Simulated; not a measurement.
# What a change does: single-point calculation on SrFe₂P₂

System: SrFe₂P₂ (I4/mmm, 5 atoms in the cell).
Method of run 1: DFT with PBE, PAW plane waves, no spin polarisation.

The structure is a generated one, with these elements put on the sites of a known structure type; it need not be a known phase. Text and figures count atoms from 1; the logs count them from 0 in places.

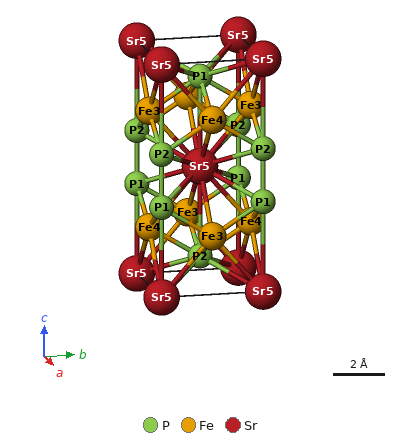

**Figure 1.** The structure as given in the input (ball-and-stick view of the cell 2 times as large as that of the calculation, set on its symmetry axes, seen slightly off an axis; atoms are numbered from 1 in the order of the input).

### The input, run 1
```yaml
crystal:
  lattice:
    - [0.0, 4.155741, 0.0]
    - [4.155741, 0.0, 0.0]
    - [2.07787, 2.07787, -4.761807]
  atoms:
    - { symbol: P, position: [0.386, 0.386, 0.228] }
    - { symbol: P, position: [0.614, 0.614, 0.772] }
    - { symbol: Fe, position: [0.75, 0.25, 0.5] }
    - { symbol: Fe, position: [0.25, 0.75, 0.5] }
    - { symbol: Sr, position: [0.0, 0.0, 0.0] }
  symmetry: { tolerance: 0.0003 }
kpoints:
  mp_grid: { grid: [5, 5, 5], shift: [0, 0, 0] }
magnetization:
  spin_polarized: false
scf:
  occupations: { method: fermi_dirac, width: 0.0338 }
hamiltonian:
  pseudopotentials: { kind: paw }
  xc: pbe
basis:
  ecutwfc: 420
output:
  forces: true
  stress: true
  eigenvalues: true
```

Launched with:
```bash
dft run input.yaml --threads 1 --pin off --max-ram 2560MiB --backend cpu --events-out ev --progress --plain --runs-dir out
```

Hardware: 1 thread of Intel Xeon (Granite Rapids), 96 GiB of memory available, shared host.

### Output, shortened to warnings, some set-up lines, iterations and results (run 1)
```
Basis set: ecut = 420 eV, 1635 PW (Γ), exchange–correlation on 60×60×80 points (8 copies of the dense FFT grid, shifted against one another)
Symmetry: 16 space group operations
k-points: 18 of 125
Initial density: superposition of atomic densities (neutral atoms: chi_scale 0, normalization atom), corrected by the library's trained network
[...]
SCF iter   1: F=—  HF=-14018.727190 eV  |F-HF|=—  |Δ(HF+E_count)|=         —  Δρ=3.13e-3  dr2=4.57e-3  ethr=1.77e-3  ⟨swp⟩=8.8  Hψ=3035  notcnv=0
SCF iter   2: F=—  HF=-14018.730172 eV  |F-HF|=—  |Δ(HF+E_count)|=   2.98e-3  Δρ=2.07e-3  dr2=2.13e-3  ethr=8.78e-6  ⟨swp⟩=3.1  Hψ=1286  notcnv=0  defer=3
SCF iter   3: F=—  HF=-14018.730021 eV  |F-HF|=—  |Δ(HF+E_count)|=   1.51e-4  Δρ=7.29e-4  dr2=4.82e-4  ethr=4.09e-6  ⟨swp⟩=2.2  Hψ=756  notcnv=0  defer=3
SCF iter   4: F=—  HF=-14018.729971 eV  |F-HF|=—  |Δ(HF+E_count)|=   5.01e-5  Δρ=2.77e-4  dr2=1.02e-4  ethr=9.28e-7  ⟨swp⟩=2.3  Hψ=833  notcnv=0  defer=3
SCF iter   5: F=—  HF=-14018.729964 eV  |F-HF|=—  |Δ(HF+E_count)|=   6.95e-6  Δρ=2.72e-4  dr2=5.92e-5  ethr=1.95e-7  ⟨swp⟩=2.2  Hψ=857  notcnv=0  defer=3
SCF iter   6: F=—  HF=-14018.729947 eV  |F-HF|=—  |Δ(HF+E_count)|=   1.71e-5  Δρ=9.68e-5  dr2=7.65e-6  ethr=1.14e-7  ⟨swp⟩=1.6  Hψ=599  notcnv=0  defer=3
SCF iter   7: F=—  HF=-14018.729946 eV  |F-HF|=—  |Δ(HF+E_count)|=   8.73e-7  Δρ=3.51e-5  dr2=2.20e-6  ethr=1.47e-8  ⟨swp⟩=1.6  Hψ=610  notcnv=0  defer=3
SCF iter   8: F=—  HF=-14018.729945 eV  |F-HF|=—  |Δ(HF+E_count)|=   3.49e-7  Δρ=8.89e-6  dr2=1.40e-7  ethr=4.23e-9  ⟨swp⟩=2.2  Hψ=781  notcnv=0  defer=3
SCF iter   9: F=-14018.729945 eV  HF=-14018.729945 eV  |F-HF|=6.46e-8  |Δ(HF+E_count)|=   9.64e-9  Δρ=7.36e-6  dr2=6.93e-8  ethr=1.92e-10  ⟨swp⟩=7.6  Hψ=2493  notcnv=0
SCF 1 converged in 9 iterations: F = -14018.729945 eV  dr2 = 6.93e-8
SCF converged after 9 iterations
Free energy (F): -14018.729945 eV
Harris-Foulkes:  -14018.729945 eV  (|F-HF|=6.46e-8)
Internal energy: -14018.709979 eV  (E = F + TS)
E sigma→0 (E₀):  -14018.719962 eV
Entropy (-TS):   -0.019967 eV (-3.993 meV/atom)
Fermi energy:    12.345298 eV
--- Per-component energies (eV) ---
  E_band       = -599.530967
  E_kinetic    = 1093.530176
  E_local      = -6676.547938  (includes V_loc(G=0)·N_el)
  E_nonlocal   = 705.416039
  E_hartree    = 2760.904131
  E_xc         = -533.351717
  E_vxc        = -589.040002  (∫ρ·V_xc dr)
  E_paw        = -6566.003939  (= ΣΔE_a)
  E_vpaw       = -654.675966  (= ΣTr[D̂ρ^β])
  E_aug_tail   = 0.001604  (compensation charges beyond the density's cutoff)
  E_ewald      = -4802.658333
  E_smearing   = -0.019967  (= −TS)
  E_closure    = -0.000000  (closes the sum)
  Σ components = -14018.729945   (vs F -14018.729945, Δ=0.00e0)
--- Forces (eV/Å), atoms counted from 1 ---
  atom   1  P     -0.00000021    -0.00000021    -4.04934524
  atom   2  P      0.00000021     0.00000021     4.04934524
  atom   3  Fe     0.00000000    -0.00000000     0.00000000
  atom   4  Fe     0.00000000     0.00000000    -0.00000000
  atom   5  Sr     0.00000000     0.00000000     0.00000000
  max |Σ_I F_I| component: 6.94e-18 eV/Å
--- Stress (GPa, compression-positive) ---
      -15.646705       0.000000       0.000001
        0.000000     -15.646705       0.000001
        0.000001       0.000001      -2.847044
  P = ⅓ Tr σ = -11.3802 GPa (-113.802 kbar)
```

The input of run 2 differs as follows (lines with − go, lines with + come):
```diff
-  mp_grid: { grid: [5, 5, 5], shift: [0, 0, 0] }
+  mp_grid: { grid: [2, 2, 2], shift: [0, 0, 0] }
+  n_extra_bands: 16
-  xc: pbe
+  xc: lda
```

Predict how the results change.

The total energies belong to different methods, so their difference says nothing on which is more stable or more accurate. The pressure goes from −11.38 to −20.10 GPa. The functional changes from PBE to LDA. The SCF takes 7 iterations against 9. The irreducible k-points go from 18 to 4.

### Output, shortened to warnings, some set-up lines, iterations and results (run 2)
```
Basis set: ecut = 420 eV, 1635 PW (Γ)
Symmetry: 16 space group operations
k-points: 4 of 8
Initial density: superposition of atomic densities (neutral atoms: chi_scale 0, normalization atom), corrected by the library's trained network
[...]
SCF iter   1: F=—  HF=-13738.619709 eV  |F-HF|=—  |Δ(HF+E_count)|=         —  Δρ=1.23e-2  dr2=7.02e-2  ethr=1.77e-3  ⟨swp⟩=9.0  Hψ=1021  notcnv=0  defer=4
SCF iter   2: F=—  HF=-13738.609176 eV  |F-HF|=—  |Δ(HF+E_count)|=   1.05e-2  Δρ=5.06e-3  dr2=1.44e-2  ethr=1.35e-4  ⟨swp⟩=2.8  Hψ=235  notcnv=0  defer=29
SCF iter   3: F=—  HF=-13738.606007 eV  |F-HF|=—  |Δ(HF+E_count)|=   3.17e-3  Δρ=1.85e-3  dr2=2.32e-3  ethr=2.78e-5  ⟨swp⟩=2.2  Hψ=202  notcnv=0  defer=31
SCF iter   4: F=—  HF=-13738.605440 eV  |F-HF|=—  |Δ(HF+E_count)|=   5.66e-4  Δρ=8.97e-4  dr2=5.19e-4  ethr=4.47e-6  ⟨swp⟩=1.8  Hψ=153  notcnv=0  defer=31
SCF iter   5: F=—  HF=-13738.605316 eV  |F-HF|=—  |Δ(HF+E_count)|=   1.24e-4  Δρ=2.36e-4  dr2=5.10e-5  ethr=9.98e-7  ⟨swp⟩=2.0  Hψ=155  notcnv=0  defer=31
SCF iter   6: F=—  HF=-13738.605311 eV  |F-HF|=—  |Δ(HF+E_count)|=   5.16e-6  Δρ=2.65e-5  dr2=6.69e-7  ethr=9.81e-8  ⟨swp⟩=2.5  Hψ=197  notcnv=0  defer=31
SCF iter   7: F=-13738.605311 eV  HF=-13738.605311 eV  |F-HF|=4.53e-8  |Δ(HF+E_count)|=   5.03e-8  Δρ=9.68e-6  dr2=7.16e-8  ethr=1.92e-10  ⟨swp⟩=13.0  Hψ=1031  notcnv=0
SCF 1 converged in 7 iterations: F = -13738.605311 eV  dr2 = 7.16e-8
SCF converged after 7 iterations
Free energy (F): -13738.605311 eV
Harris-Foulkes:  -13738.605311 eV  (|F-HF|=4.53e-8)
Internal energy: -13738.587175 eV  (E = F + TS)
E sigma→0 (E₀):  -13738.596243 eV
Entropy (-TS):   -0.018136 eV (-3.627 meV/atom)
Fermi energy:    11.950516 eV
--- Per-component energies (eV) ---
  E_band       = -608.432385
  E_kinetic    = 1094.680389
  E_local      = -6690.876389  (includes V_loc(G=0)·N_el)
  E_nonlocal   = 719.080090
  E_hartree    = 2757.138014
  E_xc         = -529.274943
  E_vxc        = -588.214199  (∫ρ·V_xc dr)
  E_paw        = -6288.009479  (= ΣΔE_a)
  E_vpaw       = -657.397110  (= ΣTr[D̂ρ^β])
  E_aug_tail   = 0.001566  (compensation charges beyond the density's cutoff)
  E_ewald      = -4802.658333
  E_core_change = 1.331910  (= ΣΔE_core)
  E_smearing   = -0.018136  (= −TS)
  E_closure    = 0.000000  (closes the sum)
  Σ components = -13738.605311   (vs F -13738.605311, Δ=0.00e0)
--- Forces (eV/Å), atoms counted from 1 ---
  atom   1  P     -0.00000021    -0.00000021    -4.04089525
  atom   2  P      0.00000021     0.00000021     4.04089525
  atom   3  Fe    -0.00000000    -0.00000000     0.00000000
  atom   4  Fe     0.00000000     0.00000000    -0.00000000
  atom   5  Sr     0.00000000     0.00000000     0.00000000
  max |Σ_I F_I| component: 8.95e-16 eV/Å
--- Stress (GPa, compression-positive) ---
      -25.324791       0.000000       0.000001
        0.000000     -25.324791       0.000001
        0.000001       0.000001      -9.639513
  P = ⅓ Tr σ = -20.0964 GPa (-200.964 kbar)
```

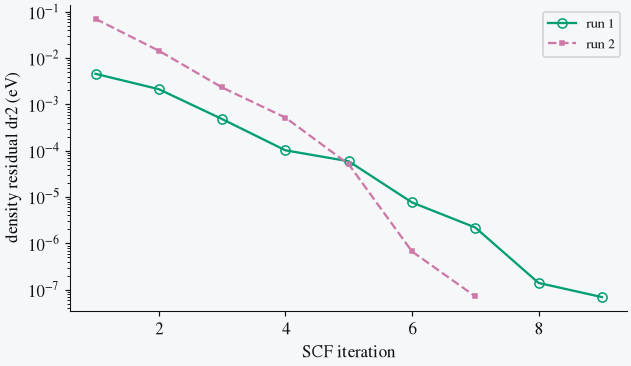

**Figure 2.** Convergence of the two runs: density residual dr2 against the SCF iteration. Run 1 takes 9 iterations in all, and run 2 takes 7.

### The two runs side by side

| quantity | run 1 | run 2 |
| --- | --- | --- |
| outcome | converged | converged |
| free energy per atom (eV) | −2803.7460 | −2747.7211 |
| energy per atom, smearing taken to zero (eV) | −2803.7440 | −2747.7192 |
| pressure (GPa) | −11.38 | −20.10 |
| largest force (eV/Å) | 4.049 | 4.041 |
| SCF iterations | 9 | 7 |
| irreducible k-points | 18 | 4 |
| plane waves at Γ | 1635 | 1635 |
| wall time (shared host) | 1.7 s | 0.7 s |

For both runs: The run has no spin polarisation, so a magnetic state may lie lower. For run 2: These settings are looser than, or depart from, a standard set-up, so the numbers are not reference values for this system.
